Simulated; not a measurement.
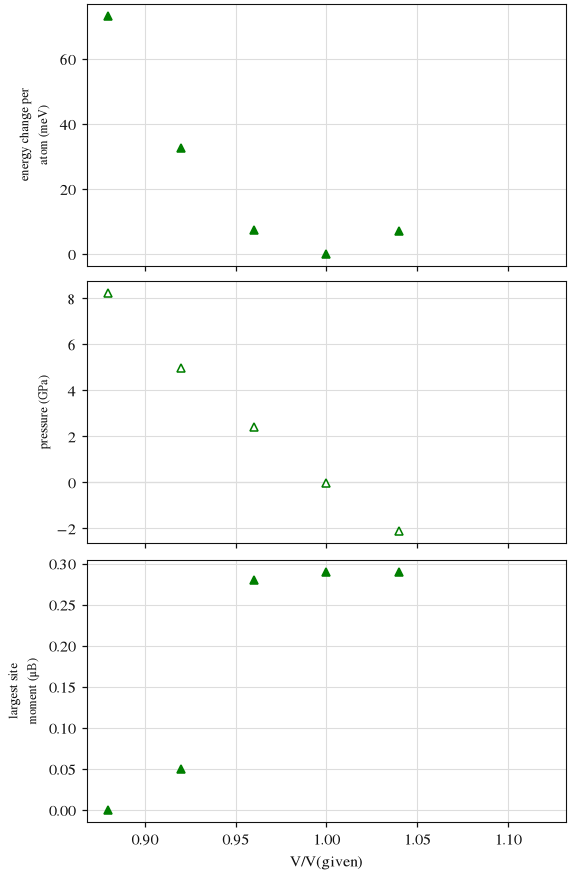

The figure shows the energy change per atom, pressure and largest site moment against V/V(given) for Sc, space group Im-3m (No. 229).

Cell as given: a = 3.198 Å, b = 3.198 Å, c = 3.198 Å, α = 109.47°, β = 109.47°, γ = 109.47°; 1 atom.

Computed with an electronic-structure code: plane-wave DFT, scalar-relativistic PAW made under PBE with cores redone for the functional, no dispersion; the given relaxed cell is scaled uniformly, energy at zero smearing counts from the unscaled cell, pressure at the given Fermi-Dirac smearing is positive in compression. Level: r2SCAN, spin-polarised.

```csv
setting,value
wave cutoff,500 eV
smearing width,0.05 eV
k mesh,14×14×14
```

V(given) is 25.17 Å³/atom.

The points at V/V(given) 1.08 and 1.12 are left out of the plot. What values does the calculation give there?

| V/V(given) | energy change per atom (meV) | pressure (GPa) | largest site moment (μB) |
| --- | --- | --- | --- |
| 1.08 | 26.30 | −3.86 | 0.29 |
| 1.12 | 55.62 | −5.33 | 0.28 |

Keep in mind: search for a lower magnetic state is off.

Run times: 7 timed runs behind this (r2SCAN equation of state) needed 9.1 to 13 s of wall time each (median 11 s), on 2 threads of Arm Neoverse V1. The hosts were shared, so the times are rough. The program was a development build.
